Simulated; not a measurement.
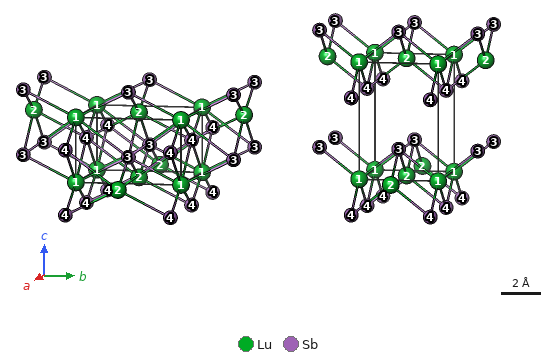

Two geometries of solid LuSb (a generated structure, set up in P4/nmm) (coarse preliminary run), drawn at one scale. One is the start of a relaxation, the other its converged end. Style: ball-and-stick. Shown: the cell of the calculation, slightly off an axis.

These are results of an electronic-structure code, DFT PBE, scalar-relativistic, plane waves, PAW, not measurements. Set-up: plane-wave cutoff 420 eV; k-point mesh 4 × 4 × 4; occupations gaussian; smearing width 0.1 eV; no spin polarisation; cell and atoms relaxed; force threshold 0.04 eV/Å; at most 70 steps.

Which geometry has the lower energy?

The left one is the relaxed one. The largest moves relative to the cell, 0.48 Å, are those of Sb3 and Sb4. Sb3 goes along +c. Lu stays in place. The drawn cell changes as follows: a = b 4.175 → 5.550 Å (+32.9 %), c 6.110 → 3.389 Å (−44.5 %); the volume changes by −2.0 %. Near-neighbour distances that change, for instance: Lu1–Lu1 6.110 → 3.389 Å, Lu1–Sb3 4.951 → 3.427 Å, Lu1–Lu2 2.953 → 3.924 Å, Lu1–Sb3 (another image) 2.643 → 3.098 Å. New near contacts form: Lu1–Sb3 (4.95 → 3.43 Å), Lu1–Sb4 (4.95 → 3.43 Å), Lu2–Sb3 (4.95 → 3.43 Å), Lu2–Sb4 (4.95 → 3.43 Å). Bond angles that change, for instance: Sb3–Lu1–Sb3 104.4° → 127.2°, Lu1–Sb3–Lu1 104.4° → 127.2°, Sb3–Lu1–Sb4 112.1° → 101.4°. The space group stays P4/nmm (No. 129). The energy falls by 1677 meV per atom in 24 accepted moves (26 points after the start). The largest force component goes from 6 to 0.013 eV/Å. Pressure: 35.36 GPa at the start and 0.13 GPa at the end. At 2 points the geometry stayed and the basis and grid were re-selected for the new cell (energy shift of 33.0 meV per atom at most each time).

Limits of the set-up: the k-point mesh may be coarse for a cell with partly filled bands.

Timing: the PBE cell relaxation behind this (4 atoms in its input) took 3.6 min of wall time on one thread of Arm Neoverse V2, with a peak memory of 0.42 GiB. Command: `dft run input.yaml --threads 1 --pin off --max-ram 2560MiB --backend cpu --events-out ev --progress --plain --runs-dir out`. The host was shared, so the time is rough. The program was a development build.
